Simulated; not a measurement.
GeSe

```
Ge Se
1.0
     2.83900   -2.83900    0.00000
     2.83900    2.83900    0.00000
     0.00000    0.00000    5.61719
Ge Se
2 2
Direct
  0.00000 0.00000 0.00000
  0.50000 0.50000 0.50000
  0.50000 0.50000 0.00000
  0.00000 0.00000 0.50000
```

Space group I4/mmm; started from the rocksalt prototype, which need not be the ambient phase; changed on purpose from its base cell (epitaxial xy strain +1.0%).

Computed with DFT, HSE06, plane waves, PAW.

In a PAW calculation such maps are meaningful between the atoms, not at the nuclei.

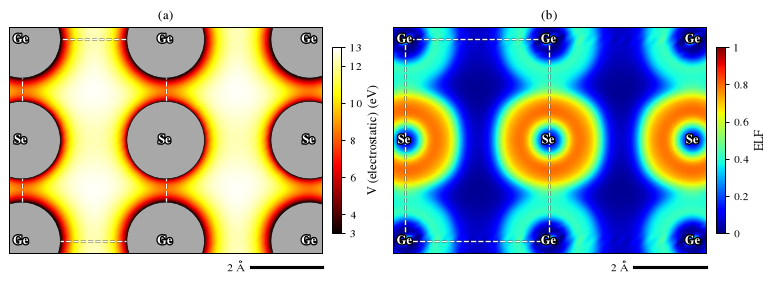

Figure 1. (a) electrostatic potential energy of an electron; (b) electron localisation function on the (100) plane of the conventional cell. Grey discs cover the atomic cores in the potential map.

**Describe what can be read from this map.**

The section cuts through Ge and Se sites.
Ge–Se (2.81 Å): the ELF is about 0.50 at the midpoint and 0.40 at its lowest between the atoms.
Outside the cores the potential energy rises away from the atoms and is highest about 2.4 Å from the nearest atoms; its zero is arbitrary.

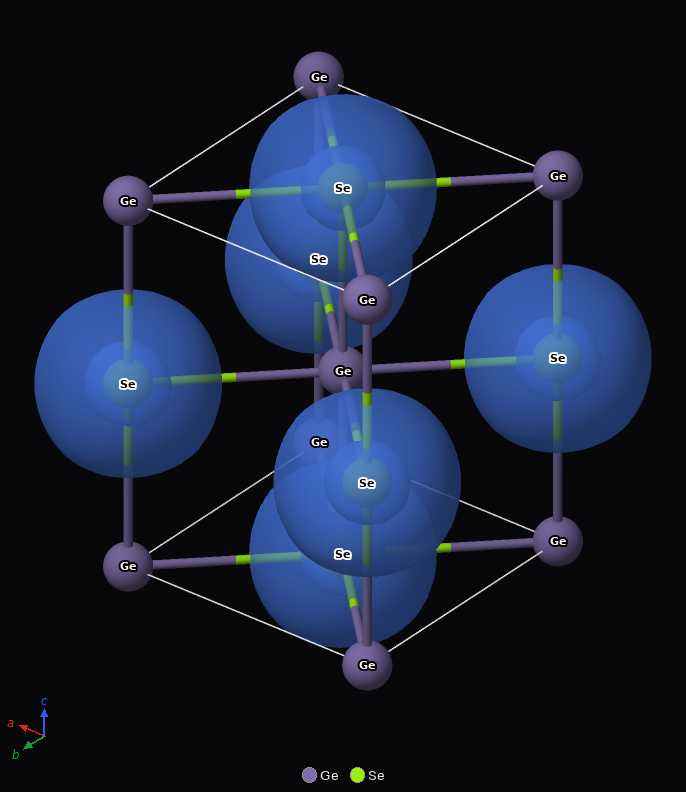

Figure 2. Isosurface of the ELF at 0.65 (blue), seen at an oblique angle. Core shells and regions of very low density are left out. Sticks mark near contacts.

**Identify the bonds, lone pairs and shells in this picture.**

At this value the surface marks out two regions wrapped around Se (the valence shell of each), counted in one cell of 4 atoms. Any copies at cell faces, edges or corners count once.

The HSE06 single point behind this (2 atoms in its input) needed 41 s of wall time on one NVIDIA H100 GPU, with 2 threads of AMD EPYC 7R13 (Zen 3). The host was shared, so the time is rough. The program was a development build.
